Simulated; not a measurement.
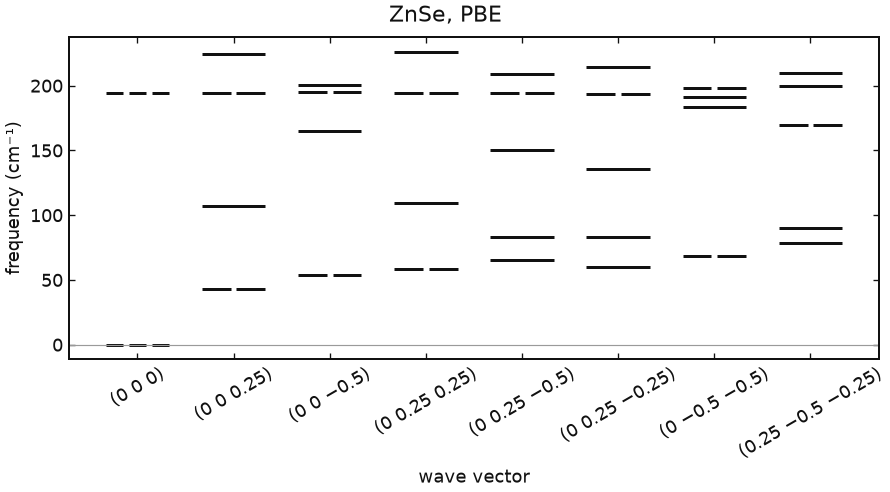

**Figure.** Phonon frequencies at several wave vectors (in fractions of the reciprocal vectors of the given cell) for ZnSe, space group F-43m (No. 216) (cell built by us, not taken from a database). Imaginary frequencies are drawn as negative.

No frequency is imaginary, so the structure is stable to these displacements at the wave vectors computed. The highest mode among the wave vectors computed lies at 226.3 cm⁻¹, at (0 0.25 0.25) (at the zone centre itself the field of polar modes is left out).

Calculation: harmonic phonon frequencies at the irreducible points of a q mesh with atoms at rest in the given cell, q in fractions of the reciprocal cell vectors, no long-range term at q = 0, imaginary frequencies are negative, the first points where there are many; plane waves with PAW datasets. Level: PBE, no spin polarisation.

wave cutoff 420 eV; k mesh 8×8×8; occupations fixed; pressure 0 GPa; phonon method linear response; q mesh 4×4×4.

The given structure:
```yaml
crystal:
  lattice:
    - [0.00000, 2.86636, 2.86636]
    - [2.86636, 0.00000, 2.86636]
    - [2.86636, 2.86636, 0.00000]
  atoms:
    - { symbol: Zn, position: [0.00000, 0.00000, 0.00000] }
    - { symbol: Se, position: [0.75000, 0.75000, 0.75000] }
```

Limits of the calculation: response not fully shown to be converged on the k mesh.

Time and hardware: the PBE phonon run behind this took 8.7 min on one thread of Arm Neoverse V1, with a peak memory of 1.3 GiB. Launch command: `dft run input.yaml --threads 1 --pin off --max-ram 2560MiB --backend cpu --events-out ev --progress --plain --runs-dir out`. The host was shared with other jobs. The program was a development build.
